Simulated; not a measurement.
System: H on a slab of content LaSb.

Structure:
```yaml
crystal:
  lattice:
    - [4.63230, 0.00000, 0.00000]
    - [0.00000, 6.55100, 0.00000]
    - [0.00000, 0.00000, 23.94840]
  atoms:
    - { symbol: La, position: [0.50000, 0.00000, 0.35493] }
    - { symbol: Sb, position: [0.50000, 0.50000, 0.35493] }
    - { symbol: La, position: [0.00000, 0.50000, 0.45164] }
    - { symbol: Sb, position: [0.00000, 0.00000, 0.45164] }
    - { symbol: La, position: [0.50000, 0.00000, 0.55337] }
    - { symbol: Sb, position: [0.50000, 0.50000, 0.55130] }
    - { symbol: La, position: [0.00000, 0.50000, 0.63946] }
    - { symbol: Sb, position: [0.00000, 0.00000, 0.64710] }
```

One of the inputs:
```
crystal:
  lattice:
    - [4.6322516048, 0.0, 0.0]
    - [0.0, 6.5509930438, 0.0]
    - [0.0, 0.0, 25.9483774072]
  atoms:
    - { symbol: La, position: [0.5, 0.0, 0.3275734689] }
    - { symbol: Sb, position: [0.5, 0.5, 0.3275734689] }
    - { symbol: La, position: [0.0, 0.5, 0.4168324528] }
    - { symbol: Sb, position: [0.0, 0.0, 0.4168324528] }
    - { symbol: La, position: [0.5, 0.0, 0.510714616] }
    - { symbol: Sb, position: [0.5, 0.5, 0.5088119566] }
    - { symbol: La, position: [0.0, 0.5, 0.5901745686] }
    - { symbol: Sb, position: [0.0, 0.0, 0.5972233676] }
    - { symbol: H, position: [0.5, 0.75, 0.57795434] }
basis:
  ecutwfc: 420
kpoints:
  mp_grid: { grid: [6, 5, 1] }
hamiltonian:
  xc: pbe
scf:
  occupations: { method: gaussian, width: 0.1 }
output:
  forces: true
  eigenvalues: true
  write_density: true
  write_potential: true
  elf: true
  volumetric_format: npy
relax:
  adjacent_minimum: "off"
  f_tol: 0.03
  max_steps: 70
  constraints: [{ sites: [0, 1, 2, 3] }]
efield:
  axis: 3
  dipole_correction: true
  ramp_width: 0.04
```

Command:
```bash
dft run input.yaml --threads 4 --pin off --max-ram 10240MiB --backend cpu --events-out ev --progress --plain --runs-dir out
```

How it was computed, with an electronic-structure code: adsorption at several starting sites on a slab cut from the named crystal, one adsorbate a surface cell, the lower planes held, the adsorption energy counts from the clean slab and the free, spin-polarised adsorbate, negative where bound, plane waves with PAW datasets, Γ-centred k mesh. Level: PBE, no spin polarisation.

crystal formula LaSb; crystal space group number 225; Miller index h 1; Miller index k 1; Miller index l 0; top plane LaSb; bottom plane LaSb; planes 4; surface cell (1, 1); slab thickness as cut 6.95 Å; vacuum 17 Å; surface area 30.35 Å²; wave cutoff 420 eV; k mesh 6×5×1; occupations Gaussian; smearing width 0.1 eV; boundary dipole corrected; adsorbate H.

Sites are named by a rule of distances and placed in fractions of the cell vectors a and b; the slab's top layers relax too; key: 1 = top site at (0.00, 0.00); 2 = hollow site at (0.50, 0.75); 3 = bridge site at (0.00, 0.75).

What does the calculation give for the adsorption energy of each starting site?

The adsorbate slid sideways from no. 2 (by 1.6 Å) and no. 3 (by 0.6 Å). Among these starts the lowest is no. 2, at −2.007 eV; the next, no. 3, is 0.165 eV higher.

| starting site | adsorption energy (eV) | height over highest slab atom (Å) | lateral move (Å) | dipole change (e Å) |
| --- | --- | --- | --- | --- |
| no. 1 | −1.667 | 1.731 | 0.00 | 0.104 |
| no. 2 | −2.007 | 0.727 | 1.62 | −0.135 |
| no. 3 | −1.842 | 1.291 | 0.58 | 0.053 |

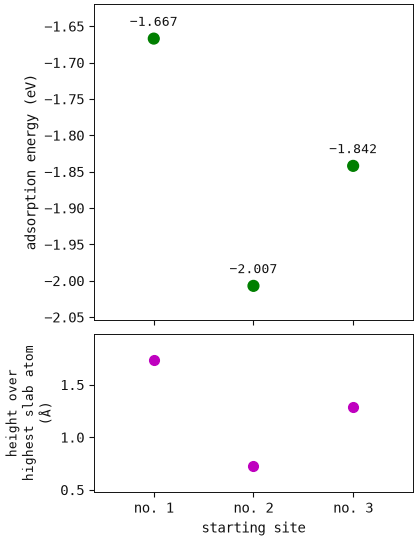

Caveats: f shell without a Hubbard U; no spin-orbit coupling, which matters for these elements; xc potential rough in thin density.

Time and hardware: 4 timed runs behind this (PBE relaxation; inputs of 8 to 9 atoms) needed 90 s to 9.2 min of wall time each, on 4 threads of Arm Neoverse V1. The hosts were shared, and the program was a development build.
